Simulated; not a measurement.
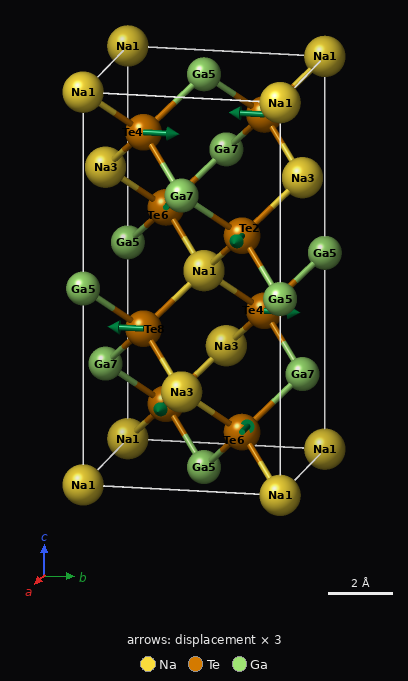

A relaxation of a crystal of NaGaTe$_{2}$ (a generated structure, set up in I-42d). The starting structure is drawn; green arrows show the displacements (the part carried along by the change of the cell is left out), magnified 3 times.

A ball-and-stick model of the conventional cell (2 times the calculation's cell), seen slightly off an axis. Lengths and directions refer to the drawn axes.

Computed with an electronic-structure code, DFT, PBE, plane waves, PAW.

Input file:
```yaml
crystal:
  lattice:
    - [-3.1803916929, 3.1803916929, 6.3607833857]
    - [3.1803916929, -3.1803916929, 6.3607833857]
    - [3.1803916929, 3.1803916929, -6.3607833857]
  atoms:
    - { symbol: Na, position: [0.0, 0.0, 0.0] }
    - { symbol: Te, position: [0.375, 0.375, 0.5] }
    - { symbol: Na, position: [0.75, 0.25, 0.5] }
    - { symbol: Te, position: [0.125, 0.625, 0.0] }
    - { symbol: Ga, position: [0.5, 0.5, 0.0] }
    - { symbol: Te, position: [0.875, 0.875, 0.5] }
    - { symbol: Ga, position: [0.25, 0.75, 0.5] }
    - { symbol: Te, position: [0.625, 0.125, 0.0] }
kpoints:
  mp_grid: { grid: [6, 6, 6] }
hamiltonian:
  xc: pbe
scf:
  occupations: { method: fermi_dirac, width: 0.02 }
relax:
  f_tol: 0.005
  cell: {}
```

Run as
```bash
dft run input.yaml --threads 2 --pin off --max-ram 29491MiB --backend cpu --events-out ev --progress --plain --runs-dir out
```

**Atoms of which element are displaced furthest, and by how much?**

Tellurium: up to 0.39 Å, against 0.00 Å for sodium.

**Describe the change and its energy.**

The largest moves relative to the cell, 0.39 Å, are those of Te2, Te4, Te6 and Te8. Te2 goes along +a. Na and Ga stay in place. Cell: a = b 6.361 → 7.151 Å (+12.4 %), c 12.722 → 11.008 Å (−13.5 %). Volume +9.4 %. Near-neighbour distances that change, for instance: Na1–Te2 2.754 → 3.133 Å, Ga5–Te6 2.754 → 2.656 Å. Among the angles between lasting bonds that change: Te2–Na1–Te6 109.5° → 127.9°, Na1–Te6–Na3 109.5° → 92.1°, Na1–Te6–Ga5 109.5° → 121.5°. The space group stays I-42d (No. 122). The energy falls by 179 meV per atom in 8 accepted moves (10 points after the start). Largest force component: 1.6 eV/Å at the start, under 0.0001 eV/Å at the end. The pressure goes from 2.39 to 0.00 GPa. The SCF was repeated twice at an unchanged geometry on a basis and grid sized afresh for the cell, which shifted the energy by 1.9 meV per atom at most. The run took 3.4 min on 2 threads of AMD EPYC 7R13 Processor (Zen 3), on a shared host, peak memory 0.96 GiB.
